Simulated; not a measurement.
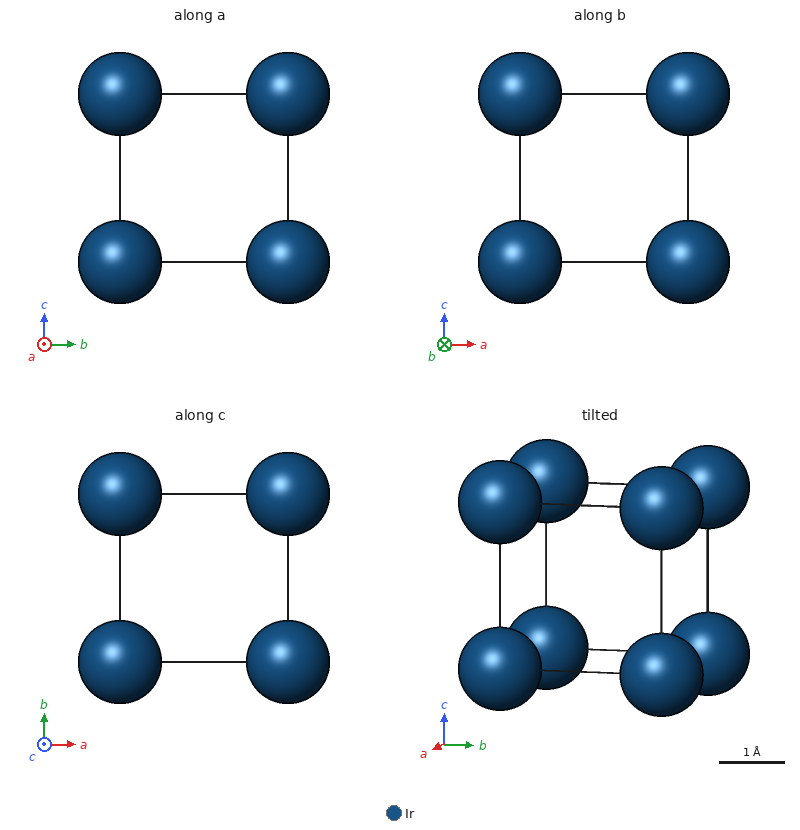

View along the a axis, along the b axis, along the c axis and slightly off an axis, drawn as a spheres-only model. One conventional unit cell is outlined, and atoms on its boundary appear in each equivalent place.

Lattice parameters: a = 2.619 Å, b = 2.619 Å, c = 2.619 Å, α = 90.00°, β = 90.00°, γ = 90.00°. Put a along x and b in the xy plane.

Transcribe the picture into a POSCAR file.

```
Ir
1.0
     2.619    0.000    0.000
     0.000    2.619    0.000
     0.000    0.000    2.619
Ir
1
Direct
  0.0000 0.0000 0.0000
```

Starting structure: a structure type filled with this element by a generator (whether the element takes this form wasn't checked). Earlier steps of the study may have refined or changed the cell and positions. A calculation with the program used it as input.

At this level of theory the cell isn't at rest (stretched, at -9 GPa), so its distances can differ from those at equilibrium, the more so the softer the solid.

Run time: the RPBE equation of state behind this took 0.8 s of wall time on 2 threads (processor not recorded). The program was a development build.
